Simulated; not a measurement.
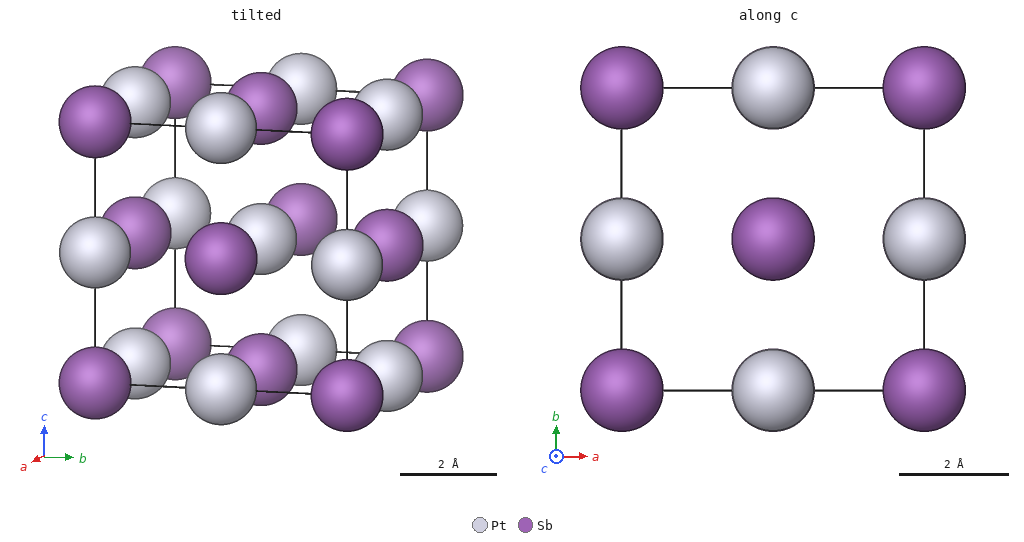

An orthographic spheres-only view of the structure, slightly off an axis and along the c axis. The conventional unit cell is drawn as a box.

SbPt, rock salt (NaCl type), space group Fm-3m (No. 225), a = 5.549 Å, b = 5.549 Å, c = 5.549 Å, α = 90.00°, β = 90.00°, γ = 90.00°. Its origin is a structure type filled with these elements by a generator (whether the compound takes this form wasn't checked). Earlier steps of the study, as a rule a relaxation of our own, may have changed the cell and positions, so they can lie some per cent off the listed ones. It went into a calculation with the program.

This one geometry was computed with an electronic-structure code (DFT, plane waves, PAW) at five levels of theory: PBE with spin-orbit coupling, PBE, r2SCAN, PBEsol and LDA.

> Which level gives the highest pressure at this volume, and what does that say about its equilibrium volume?

Highest: PBE with spin-orbit coupling (-0.1 GPa) and PBE (0.0 GPa), which points to the largest equilibrium volume. Lowest, with the smallest volume: LDA (-7.9 GPa). Levels within 0.5 GPa of each other can't be told apart.

> How does the band gap change with the level of theory?

All levels give a metal.

> Collect the results in a table.

| level | cutoff (eV) | k-mesh of the run's cell | gap (eV) | pressure (GPa) |
| --- | --- | --- | --- | --- |
| PBE with spin-orbit coupling | 420 | 12×12×12 | metal | -0.1 |
| PBE | 420 | 12×12×12 | metal | 0.0 |
| r2SCAN | 500 | 12×12×12 | metal | -3.1 |
| PBEsol | 420 | 12×12×12 | metal | -5.3 |
| LDA | 420 | 12×12×12 | metal | -7.9 |

Gaps are taken on the k-mesh, the band path or extra points of each run.

Wall time of the runs with 2 atoms in the input: PBE single point, 1.4 s; LDA single point, 1.9 s; PBEsol single point, 1.9 s; r2SCAN single point, 4.6 s; PBE single point with spin-orbit coupling, 15 s. They ran on 2 threads of Arm Neoverse V2. Launch command: `dft run input.yaml --threads 2 --pin off --max-ram 2662MiB --backend cpu --events-out ev --progress --plain --runs-dir out`. This isn't a like-for-like benchmark. The hosts were shared with other jobs. The program was a development build.
